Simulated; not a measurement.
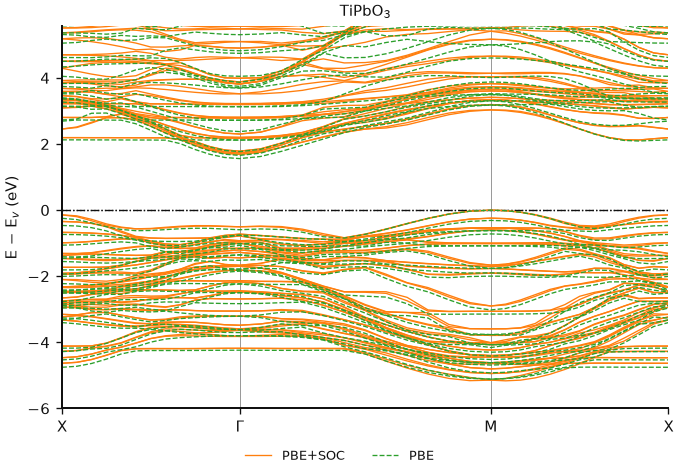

Band structures of a (100) slab cut from TiPbO3 (Pm-3m), ended by PbO above and TiO₂ below, 15 atoms in the cell, by two methods on the same cell. Each is counted from its own valence-band top.

Question: What changes from one method to the other?

Answer: PBE+SOC gives a gap of 1.69 eV along the path and PBE gives a gap of 1.56 eV along the path.

Settings. PBE+SOC: DFT PBE, spin-orbit coupling, plane waves, PAW, 7×7×1 k mesh, 420 eV cutoff. PBE: DFT PBE, scalar-relativistic, plane waves, PAW, no spin polarisation, 7×7×1 k mesh, 420 eV cutoff.

Run times: of two timed runs behind this (inputs of 15 atoms), the shorter took 1.7 min of wall time and the longer 17 min, on 4 threads of Arm Neoverse V1. The hosts were shared with other jobs. The program was a development build.
